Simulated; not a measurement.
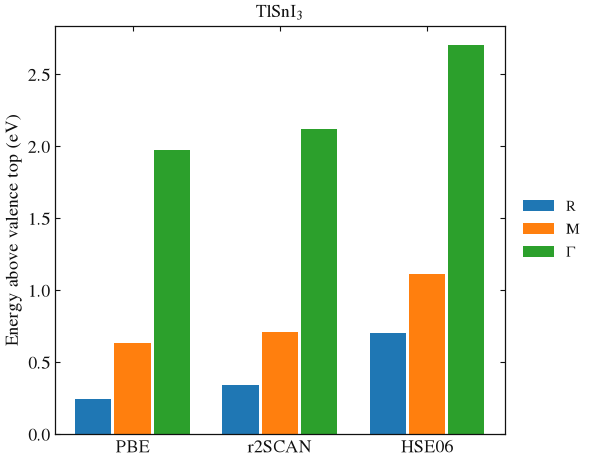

Lowest conduction level at each named k point, counted from the valence-band top at R, by several methods on one cell of cubic perovskite-type TlSnI₃, space group Pm-3m (No. 221), 5 atoms in the cell, relaxed with r2SCAN; cubic a = 6.168 Å. All runs are without spin-orbit coupling and carry no moments.

Does HSE06 shift these levels rigidly from PBE?

The shifts are +0.46 eV at R, +0.48 eV at M and +0.73 eV at Γ, and at points that aren't plotted +0.62 eV (X): over the named points that both runs hold, a spread of 0.27 eV on a mean of 0.57 eV, so one shift doesn't describe them.

How do the methods rank at R?

From low to high: PBE 0.24, r2SCAN 0.34, HSE06 0.70 eV.

Do the methods agree on which of these conduction levels is lowest?

Yes: all put it at R.

| method | program | R (eV) | M (eV) | Γ (eV) |
| --- | --- | --- | --- | --- |
| PBE | unnamed code | 0.24 | 0.63 | 1.97 |
| r2SCAN | unnamed code | 0.34 | 0.71 | 2.12 |
| HSE06 | unnamed code | 0.70 | 1.11 | 2.70 |

Settings. PBE: built-in PAW set, 4×4×4 k mesh, 420 eV cutoff, Fermi-Dirac smearing of 0.02 eV. r2SCAN: built-in PAW set, 4×4×4 k mesh, 500 eV cutoff, fixed occupations. HSE06: built-in PAW set, 2×2×2 k mesh, 420 eV cutoff, fixed occupations.

The cell was built by a generator and needn't be a form met in nature. Spin-orbit coupling is left out, which matters for Tl, I and Sn. r2SCAN and HSE06: the PAW data sets were made with another functional. HSE06: the k mesh is coarse, so the values aren't converged, least of all with exact exchange.

Wall-clock times with 5 atoms in the input: PBE single point, 5 s; r2SCAN single point, 11 s; HSE06 single point, 62 s. They ran on 2 threads (processor not recorded). Launch command: `dft run input.yaml --threads 2 --pin off --max-ram 2211MiB --backend cpu --events-out ev --progress --plain --runs-dir out`. This isn't a like-for-like benchmark. The program was a development build.
